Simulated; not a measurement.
Geometry relaxation of Pt

- system: Pt (Pm-3m, 1 atom in the cell)
- method: DFT, PBE, plane waves, PAW, no spin polarisation

The structure was made by a generator, so it may or may not be a known phase. Figures and captions count atoms from 1; the log counts them from 0 in places.

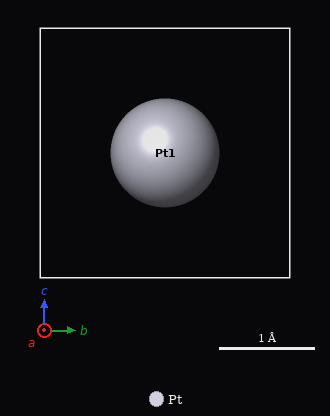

**Figure 1.** The structure as given in the input (ball-and-stick view of the cell of the calculation, along the a axis; atoms are numbered from 1 in the order of the input). An atom can appear more than once, as a periodic image.

Summary:

| quantity | value |
| --- | --- |
| outcome | converged |
| space group (tolerance 0.01 Å) | Pm-3m (221) |
| electrons treated | 18 |
| free energy | −12522.5185 eV |
| Fermi energy | 18.246 eV |
| gap on the k-point mesh | none (metallic) |
| pressure | 0.00 GPa |
| final volume | 18.12 Å³ |
| largest force (length of the vector) at the end | under 0.001 eV/Å |
| final cell | a = 2.627 Å, b = 2.627 Å, c = 2.627 Å, α = 90.00°, β = 90.00°, γ = 90.00° |
| hardware | 1 thread of Intel Xeon @ 2.70GHz, 189 GiB of memory available, shared host |
| wall time | 11 s |
| peak memory | 0.38 GiB |

Remarks:

Settings noted for this run: scf.convergence.dr2_threshold set to 1e-08; scf.occupations.width removed; scf.occupations.method set to tetrahedron_uncorrected (from gaussian). Notes on the run: the SCF threshold is looser than advised for the printed stress. Spin–orbit coupling is left out, which matters for Pt.

The input:
```yaml
crystal:
  lattice:
    - [2.6279492069, 0.0, 0.0]
    - [0.0, 2.6279492069, 0.0]
    - [0.0, 0.0, 2.6279492069]
  atoms:
    - { symbol: Pt, position: [0.5, 0.5, 0.5] }
basis:
  ecutwfc: 420
kpoints:
  mp_grid: { grid: [20, 20, 20] }
hamiltonian:
  xc: pbe
scf:
  occupations: { method: tetrahedron_uncorrected }
  convergence: { dr2_threshold: 1.0e-08 }
output:
  forces: true
  eigenvalues: true
  stress: true
relax:
  adjacent_minimum: "off"
  f_tol: 0.01
  max_steps: 80
  cell: { stress_tol: 0.05 }
```

Launched with:
```bash
dft run input.yaml --threads 1 --pin off --max-ram 2560MiB --backend cpu --events-out ev --progress --plain --runs-dir out
```

Output:
```
Warning: relax: with tetrahedron occupations the Hellmann–Feynman forces and the energy need not agree along the walk (scf.occupations.method in the input reference, under Limitations); prefer a smearing scheme for the relaxation and re-run the relaxed geometry with tetrahedron occupations for the final energies/DOS
Warning: relax.cell: scf.convergence.dr2_threshold = 1e-8 eV is looser than the 1e-10 eV advised for a relaxation that steers and ends on the stress (1e-10 eV for each atom of the cell: 1). What an SCF threshold leaves in a stress goes as its square root, and in the free energy as the threshold itself, and one threshold admits the most on a small cell: of the crystals measured, under no hybrid functional and no lock of the moments, on runs that ended without the residual-converged pass, on stresses that held no estimate of that error, the worst erred by over 100 MPa in a component at 1e-7 eV an atom and by under 5 at 1e-10. Set scf.convergence.dr2_threshold to 1e-10 eV or tighter. The threshold is an SCF's pass mark: one that does not reach it within its budget of iterations ends unconverged, or closes short of it on a stop that the run arms, and scf.convergence.dr2_threshold's page says what that costs each kind of run
Engine: dft, x86_64-unknown-linux-gnu
Pseudopotentials: kind: paw
Pseudopotential: Pt, paw, valence charge 18, recommended cutoff 420 eV (normal), Pt.paw
Functional definition: PBE
  parameter kappa = 0.804
  parameter beta = 0.06672455060314922
  exchange = pbe_x(kappa = kappa, mu = beta*pi^2/3)
  correlation = pbe_c(beta = beta)
Crystal: 1 atoms, lattice volume = 18.149 Å³
Basis set: ecut = 420 eV, 365 PW (Γ), exchange–correlation on 36×36×36 points (8 copies of the dense FFT grid, shifted against one another)
Bands: 13, of which v1, the nominal top of the filled ones, is band 9 counted from 1 (8 counted from 0)
Symmetry: 48 space group operations
Space group: Pm-3m (ITA 221), of the structure as read, at distance tolerance 2.6e-5 Å
k-points: 286 of 8000
Non-local potential: Pt, projectors of the file, l = 0: 3, l = 1: 2, l = 2: 2, l = 3: 1
PAW form: soft (Blöchl's): semilocal exchange-correlation on the pseudo side does not see the compensation charge
PAW one-centre angular grid: Pt, 590 points (default); XC on 64 Gauss nodes
Initial density: superposition of atomic densities (neutral atoms: chi_scale 0, normalization atom), corrected by the library's trained network
Initial wavefunctions: pseudopotential atomic-orbital guess
Functional: x = pbe(κ = 0.804, μ = 0.2195149727645171), c = pbe(β = 0.06672455060314922)
SCF iter   1: F=—  HF=-12522.517762 eV  |F-HF|=—  |Δ(HF+E_count)|=         —  Δρ=2.70e-3  dr2=9.92e-4  ethr=1.77e-3  ⟨swp⟩=5.0  Hψ=19842  notcnv=0
preconditioner: auto → none  [metal: no gap  n_scr=6 (ndim 8)  ℏωp=27.6 eV  f_vac=0.000  sad-step TF]
SCF iter   2: F=—  HF=-12522.518406 eV  |F-HF|=—  |Δ(HF+E_count)|=   6.44e-4  Δρ=1.54e-3  dr2=3.50e-4  ethr=5.51e-6  ⟨swp⟩=2.1  Hψ=8528  notcnv=0  defer=39
SCF iter   3: F=—  HF=-12522.518514 eV  |F-HF|=—  |Δ(HF+E_count)|=   1.08e-4  Δρ=2.84e-4  dr2=1.79e-5  ethr=1.94e-6  ⟨swp⟩=2.0  Hψ=6169  notcnv=0  defer=39
SCF iter   4: F=—  HF=-12522.518487 eV  |F-HF|=—  |Δ(HF+E_count)|=   2.70e-5  Δρ=1.09e-4  dr2=1.77e-6  ethr=9.94e-8  ⟨swp⟩=2.0  Hψ=6259  notcnv=0  defer=39
SCF iter   5: F=—  HF=-12522.518481 eV  |F-HF|=—  |Δ(HF+E_count)|=   5.95e-6  Δρ=1.78e-5  dr2=3.52e-8  ethr=9.82e-9  ⟨swp⟩=2.5  Hψ=6370  notcnv=0  defer=39
SCF iter   6: F=-12522.518481 eV  HF=-12522.518481 eV  |F-HF|=1.82e-12  |Δ(HF+E_count)|=   2.69e-9  Δρ=2.51e-6  dr2=4.09e-10  ethr=5.56e-11  ⟨swp⟩=4.0  Hψ=11691  notcnv=0
SCF 1 converged in 6 iterations: F = -12522.518481 eV  dr2 = 4.09e-10
  greatest PAW one-centre occupation: 1.000 electrons in one spin orbital (limit 2), on the Pt atom at site 0 (counted from 0), in its partial waves of l = 0
relax step   1: F+E_penalty+E_count = -12522.51848099 eV  Δ(F+E_penalty+E_count) = +0.000e0 eV  max|allowed force component| = 0.000e0 eV/Å  Δτ_max = 0.0000 Å  P = -0.297 GPa  Ω = 18.149 Å³  (6 SCF iters, accepted)
Crystal: 1 atoms, lattice volume = 18.086 Å³
Initial density: handed on by an earlier stage of this run
Initial wavefunctions: those handed on with the density
iter 1 solved again at ethr=3.16e-8 eV; its pass at ethr=3.10e-3 eV (dr2=5.69e-6 eV) is discarded
SCF iter   1: F=—  HF=-12522.518529 eV  |F-HF|=—  |Δ(HF+E_count)|=         —  Δρ=2.34e-4  dr2=7.40e-6  ethr=3.16e-8  ⟨swp⟩=3.0  Hψ=26008  notcnv=0
preconditioner: auto → none  [metal: no gap  n_scr=6 (ndim 8)  ℏωp=27.6 eV  f_vac=0.000]
SCF iter   2: F=—  HF=-12522.518498 eV  |F-HF|=—  |Δ(HF+E_count)|=   3.08e-5  Δρ=1.16e-4  dr2=9.65e-7  ethr=3.16e-8  ⟨swp⟩=2.0  Hψ=6254  notcnv=0
SCF iter   3: F=—  HF=-12522.518498 eV  |F-HF|=—  |Δ(HF+E_count)|=   1.03e-7  Δρ=4.94e-5  dr2=1.49e-7  ethr=5.36e-9  ⟨swp⟩=2.6  Hψ=6942  notcnv=0
SCF iter   4: F=—  HF=-12522.518498 eV  |F-HF|=—  |Δ(HF+E_count)|=   3.23e-8  Δρ=1.78e-5  dr2=1.80e-8  ethr=8.28e-10  ⟨swp⟩=2.0  Hψ=4795  notcnv=0
SCF iter   5: F=-12522.518498 eV  HF=-12522.518498 eV  |F-HF|=1.27e-10  |Δ(HF+E_count)|=   5.77e-9  Δρ=2.86e-6  dr2=4.92e-10  ethr=5.56e-11  ⟨swp⟩=3.9  Hψ=10913  notcnv=0
SCF 2 converged in 5 iterations: F = -12522.518498 eV  dr2 = 4.92e-10
relax step   2: F+E_penalty+E_count = -12522.51849815 eV  Δ(F+E_penalty+E_count) = -1.717e-5 eV  max|allowed force component| = 0.000e0 eV/Å  Δτ_max = 0.0000 Å  P = +0.348 GPa  Ω = 18.086 Å³  energy of the carried Pulay correction = +2.676e-5 eV  (5 SCF iters, rejected (line search))
Crystal: 1 atoms, lattice volume = 18.120 Å³
iter 1 solved again at ethr=8.59e-9 eV; its pass at ethr=3.10e-3 eV (dr2=1.55e-6 eV) is discarded
SCF iter   1: F=—  HF=-12522.518550 eV  |F-HF|=—  |Δ(HF+E_count)|=         —  Δρ=1.24e-4  dr2=2.11e-6  ethr=8.59e-9  ⟨swp⟩=3.0  Hψ=25984  notcnv=0
SCF iter   2: F=—  HF=-12522.518521 eV  |F-HF|=—  |Δ(HF+E_count)|=   2.99e-5  Δρ=6.13e-5  dr2=2.77e-7  ethr=8.59e-9  ⟨swp⟩=2.0  Hψ=6261  notcnv=0
SCF iter   3: F=—  HF=-12522.518521 eV  |F-HF|=—  |Δ(HF+E_count)|=   3.18e-8  Δρ=2.63e-5  dr2=4.18e-8  ethr=1.54e-9  ⟨swp⟩=2.6  Hψ=7009  notcnv=0
SCF iter   4: F=-12522.518521 eV  HF=-12522.518521 eV  |F-HF|=1.17e-9  |Δ(HF+E_count)|=   9.74e-9  Δρ=8.27e-6  dr2=3.80e-9  ethr=5.56e-11  ⟨swp⟩=4.0  Hψ=11021  notcnv=0
SCF 3 converged in 4 iterations: F = -12522.518521 eV  dr2 = 3.80e-9
relax step   3: F+E_penalty+E_count = -12522.51852056 eV  Δ(F+E_penalty+E_count) = -3.958e-5 eV  max|allowed force component| = 0.000e0 eV/Å  Δτ_max = 0.0000 Å  P = -0.001 GPa  Ω = 18.120 Å³  energy of the carried Pulay correction = +1.234e-5 eV  (4 SCF iters, accepted)
Initial wavefunctions: pseudopotential atomic-orbital guess (no wavefunctions were taken with the density)
iter 1 solved again at ethr=3.47e-9 eV; its pass at ethr=3.10e-3 eV (dr2=6.24e-7 eV) is discarded
SCF iter   1: F=—  HF=-12522.518535 eV  |F-HF|=—  |Δ(HF+E_count)|=         —  Δρ=8.69e-6  dr2=3.42e-9  ethr=3.47e-9  ⟨swp⟩=4.0  Hψ=33525  notcnv=0
SCF iter   2: F=-12522.518505 eV  HF=-12522.518505 eV  |F-HF|=9.22e-10  |Δ(HF+E_count)|=   2.95e-5  Δρ=5.10e-6  dr2=9.85e-10  ethr=1.90e-11  ⟨swp⟩=4.0  Hψ=11337  notcnv=0
SCF 4 converged in 2 iterations: F = -12522.518505 eV  dr2 = 9.85e-10
relax step   4: F+E_penalty+E_count = -12522.51850520 eV  Δ(F+E_penalty+E_count) = +1.536e-5 eV  max|allowed force component| = 0.000e0 eV/Å  Δτ_max = 0.0000 Å  P = -0.000 GPa  Ω = 18.120 Å³  stress off target by 1.61e-4 GPa  SCF on the basis re-selected at this cell (its energy is not comparable with the rows above)  (2 SCF iters)
```

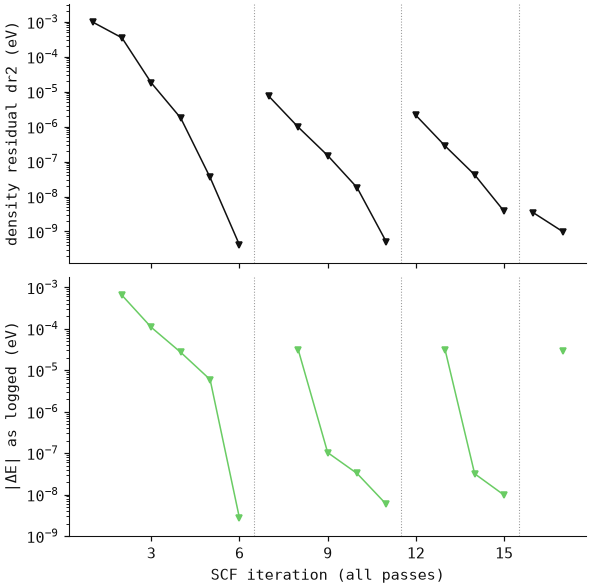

**Figure 2.** Convergence of the self-consistent field: density residual dr2 and size of the energy change against the SCF iteration. The dotted lines part the SCF passes of the relaxation: geometry steps, rejected trials and re-solves on a re-selected basis. The passes take 6, 5, 4 and 2 iterations.

```
basis re-selected at this cell: Δ(F+E_penalty+E_count) = +1.536e-5 eV, ΔP = +0.001 GPa vs the last step (what re-selecting the basis moved, of the pressure what is left beyond the Pulay correction that the steps carried, after the strain that the cell walked since its last selection, with what the two solves' SCF thresholds leave and, on support functions, any second-order correction that the steps lacked; it is no measure of the basis error at this ecutwfc). This SCF's stress stands 1.61e-4 GPa from its target on what of the cell is left free (relax.cell.stress_tol is 5.00e-2 GPa) and its largest allowed force component is 0.00e0 eV/Å (relax.f_tol is 1.00e-2 eV/Å): within both
SCF converged after 2 iterations
Free energy (F): -12522.518505 eV
Harris-Foulkes:  -12522.518505 eV  (|F-HF|=9.22e-10)
Internal energy: -12522.518494 eV  (E = F + TS)
E sigma→0 (E₀):  -12522.518505 eV
Entropy (-TS):   -0.000011 eV (-0.011 meV/atom)
Fermi energy:    18.246478 eV
--- Per-component energies (eV) ---
  E_band       = -210.864365
  E_kinetic    = 637.337882
  E_local      = -1792.287600  (includes V_loc(G=0)·N_el)
  E_nonlocal   = 200.318065
  E_hartree    = 667.614474
  E_xc         = -261.153621
  E_vxc        = -301.934120  (∫ρ·V_xc dr)
  E_paw        = -9454.420294  (= ΣΔE_a)
  E_vpaw       = -289.528521  (= ΣTr[D̂ρ^β])
  E_aug_tail   = 0.000215  (compensation charges beyond the density's cutoff)
  E_ewald      = -2519.927616
  E_smearing   = -0.000011  (= −TS)
  E_closure    = 0.000000  (closes the sum)
  Σ components = -12522.518505   (vs F -12522.518505, Δ=0.00e0)
--- Forces (eV/Å), atoms counted from 1 ---
  atom   1  Pt     0.00000000    -0.00000000     0.00000000
  max |Σ_I F_I| component: 3.37e-29 eV/Å
--- Stress (GPa, compression-positive) ---
       -0.000161      -0.000000      -0.000000
       -0.000000      -0.000161       0.000000
       -0.000000       0.000000      -0.000161
  P = ⅓ Tr σ = -0.0002 GPa (-0.002 kbar)
--- Band table (eV; the first three rows and the last of 286) ---
  k-point 0: bands = ["-79.7928", "-33.8002", "-33.8002", "-33.8002", "9.8936", "12.6484", "12.6484", "18.5415", "18.5415", "18.5415", "33.4015", "33.4015", "33.4015"]
  k-point 1: bands = ["-79.7922", "-33.8114", "-33.7993", "-33.7993", "9.9649", "12.6614", "12.7106", "18.4776", "18.4776", "18.5465", "32.8707", "33.5272", "33.5272"]
  k-point 2: bands = ["-79.7904", "-33.8438", "-33.7967", "-33.7967", "10.1699", "12.6995", "12.9007", "18.2966", "18.2966", "18.5609", "31.6597", "33.8906", "33.8906"]
  k-point 285: bands = ["-79.7210", "-34.1527", "-34.1527", "-34.1527", "13.4834", "13.4834", "13.4834", "20.2905", "20.2905", "28.2272", "28.2272", "28.2272", "28.2478"]
--- Relaxed structure (3 steps of the walk, 2 accepted, 1 SCFs on fresh bases) ---
  F+E_penalty+E_count = -12522.51850520 eV   max|allowed force component| = 0.000e0 eV/Å   (the final SCF, on the basis selected at the relaxed cell)
  cell:  # Å, volume = 18.1197 Å³
    - [2.626537589653713, -5.135813185032629e-34, 0.0]
    - [-5.135813185032629e-34, 2.626537589653713, -2.5679065925163143e-34]
    - [0.0, -2.5679065925163143e-34, 2.626537589653713]
  atoms:
    - { symbol: Pt, position: [0.49999999999999994, 0.49999999999999994, 0.49999999999999994] }
```

Trajectory as extended XYZ (Å, eV, eV/Å), 4 frames, from step=1 to step=4:
```
1
Lattice="2.6279 0.0000 0.0000 0.0000 2.6279 0.0000 0.0000 0.0000 2.6279" Properties=species:S:1:pos:R:3:forces:R:3 step=1 energy=-12522.51848 pressure_GPa=-0.30
Pt    1.3140    1.3140    1.3140    0.0000   0.0000   0.0000
1
Lattice="2.6249 0.0000 0.0000 0.0000 2.6249 0.0000 0.0000 0.0000 2.6249" Properties=species:S:1:pos:R:3:forces:R:3 step=2 energy=-12522.51850 pressure_GPa=0.35 accepted=F
Pt    1.3124    1.3124    1.3124    0.0000   0.0000   0.0000
1
Lattice="2.6265 0.0000 0.0000 0.0000 2.6265 0.0000 0.0000 0.0000 2.6265" Properties=species:S:1:pos:R:3:forces:R:3 step=3 energy=-12522.51852 pressure_GPa=-0.00
Pt    1.3133    1.3133    1.3133    0.0000   0.0000   0.0000
1
Lattice="2.6265 0.0000 0.0000 0.0000 2.6265 0.0000 0.0000 0.0000 2.6265" Properties=species:S:1:pos:R:3:forces:R:3 step=4 energy=-12522.51851 pressure_GPa=-0.00
Pt    1.3133    1.3133    1.3133    0.0000   0.0000   0.0000
```
